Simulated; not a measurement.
Start from this file.

```cif
data_structure
_symmetry_space_group_name_H-M 'F m -3 m'
_symmetry_Int_Tables_number 225
_cell_length_a 4.5076
_cell_length_b 4.5076
_cell_length_c 4.5076
_cell_angle_alpha 90.000
_cell_angle_beta 90.000
_cell_angle_gamma 90.000
_cell_volume 91.59
loop_
_atom_site_label
_atom_site_type_symbol
_atom_site_symmetry_multiplicity
_atom_site_Wyckoff_symbol
_atom_site_fract_x
_atom_site_fract_y
_atom_site_fract_z
_atom_site_occupancy
Zr1 Zr 4 b 0.50000 0.00000 0.00000 1
N1 N 4 a 0.00000 0.00000 0.00000 1
```

Question: Characterise the structure given above.

Answer: The stoichiometry is ZrN. The atoms follow space group Fm-3m (No. 225); the Bravais lattice is face-centred cubic. Among the common structure types it is rock salt (NaCl type). One cell contains 4 Zr, 4 N, 8 atoms in all.

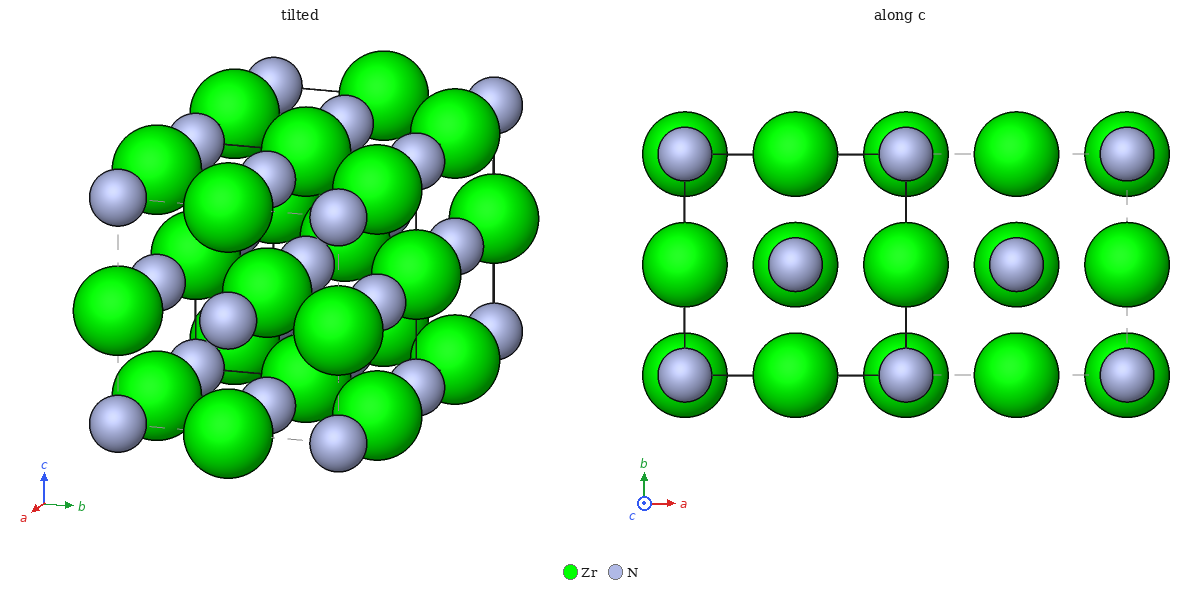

We look at a spheres-only model of the crystal slightly off an axis and along the c axis. The conventional unit cell (solid box) is repeated to 2×1×1 cells. Colours: zirconium green, nitrogen light blue.

Provenance: a structure type known for this compound. The cell was then set to another volume. It was run through an electronic-structure code as a DFT input.

At this level of theory the cell isn't at rest (compressed, at 8 GPa), so its distances can differ from those at equilibrium, the more so the softer the solid.

Time and hardware: the PBEsol single point behind this (2 atoms in its input) took 1.1 s of wall time on 4 threads of Arm Neoverse V1, with a peak memory of 0.3 GiB. The command was `dft run input.yaml --threads 4 --pin off --max-ram 8192MiB --backend cpu --events-out ev --progress --plain --runs-dir out`. The host was shared, so the time is rough. The program was a development build.
